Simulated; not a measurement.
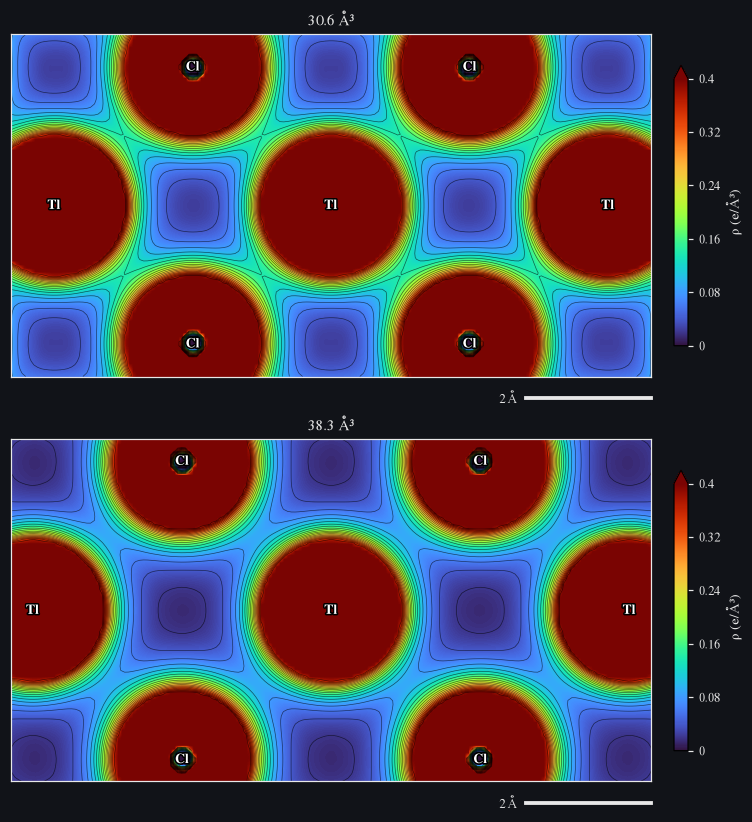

TlCl. The valence pseudo-density of cells scaled evenly to different volumes (given per atom above each panel), on the (011) plane of each (indices in the axes of the cell below), at one length scale and on one colour scale.

A structure from a database of computed crystals, not necessarily the ambient phase; a generated structure, not necessarily the stable one.

Theory: DFT PBE, scalar-relativistic, plane waves, PAW.

The largest cell:

```yaml
crystal:
  lattice:
    - [0.00000, 3.37092, 3.37092]
    - [3.37092, 0.00000, 3.37092]
    - [3.37092, 3.37092, 0.00000]
  atoms:
    - { symbol: Tl, position: [0.00000, 0.00000, 0.00000] }
    - { symbol: Cl, position: [0.50000, 0.50000, 0.50000] }
```

| volume (Å³/atom) | Tl–Cl contact in the plane (Å) | ρ at its midpoint (e/Å³) | pressure (GPa) | gap on the mesh (eV) | 
| --- | --- | --- | --- | --- |
| 30.64 | 3.129 | 0.140 | 3.2 | 2.09 | 
| 32.73 | 3.199 | ? | ? | ? | 
| 38.30 | 3.371 | 0.089 | −1.4 | 2.81 | 

What values belong in the row with question marks?

Answer. Over the known rows ln ρ falls by 1.87 per Å of Tl–Cl distance (the line through the two), which gives 0.123 e/Å³ at 3.199 Å; the calculation gives 0.123 e/Å³. For the pressure, a straight line in volume between the neighbouring rows gives 1.9 GPa; the calculation gives 1.3, lower because pressure rises ever faster on compression. For the gap on the mesh, a straight line in volume between the neighbouring rows gives 2.29 eV; the calculation gives 2.35.

Cost: 3 timed runs behind this (PBE single point; inputs of 2 atoms) needed 2.2 to 2.5 s of wall time each, on one thread of Intel Xeon Platinum 8259CL (Skylake/Cascade Lake). Launch command: `dft run input.yaml --threads 1 --pin off --max-ram 2560MiB --backend cpu --events-out ev --progress --plain --runs-dir out`. The hosts were shared, and the program was a development build.
